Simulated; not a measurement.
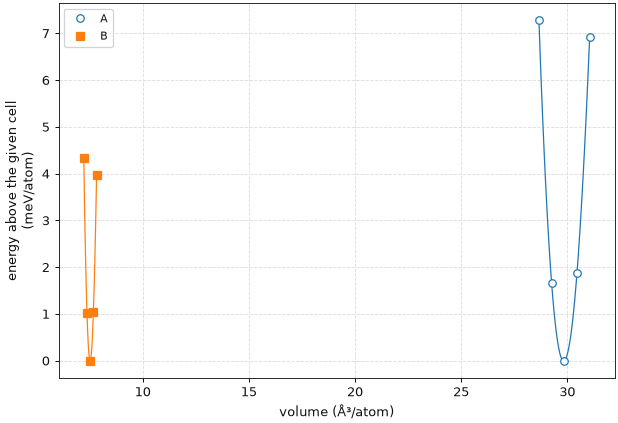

The figure compares two calculations of the energy against volume, each curve from its own zero. The first is for LuI₃, space group Fm-3m (No. 225) (cell built by us, not taken from a database).

The cell holds 4 atoms.

Calculation: plane-wave density functional theory, PAW datasets, Gaussian smearing 0.05 eV: equation of state, the given cell scaled in volume with shape and atoms relaxed at each volume (as far as symmetry leaves them free); third-order Birch-Murnaghan fit. Level: PBEsol, no spin polarisation.

PAW set soft_2; wave cutoff 420 eV; k mesh 8×8×8.

In the second, I is replaced by H on all its sites, which gives LuH₃ in the same structure. The second calculation uses k mesh 10×10×10.

Question: Which of A and B is the second calculation, and what did the change do?

Answer: B. The equilibrium volume falls from 29.83 to 7.52 Å³/atom (−75 %) and the bulk modulus rises from 47.6 to 110.5 GPa (+132 %).

V0 and the bulk modulus come from third-order Birch–Murnaghan fits.

Time and hardware: 10 of the runs behind this (PBEsol single point; inputs of 4 atoms) took 0.84 to 13 s of wall time each (median 2.8 s), on 4 threads (processor not recorded). Launch command: `dft run input.yaml --threads 4 --pin off --max-ram 4096MiB --backend cpu --events-out ev --progress --plain --runs-dir out`. The program was a development build.
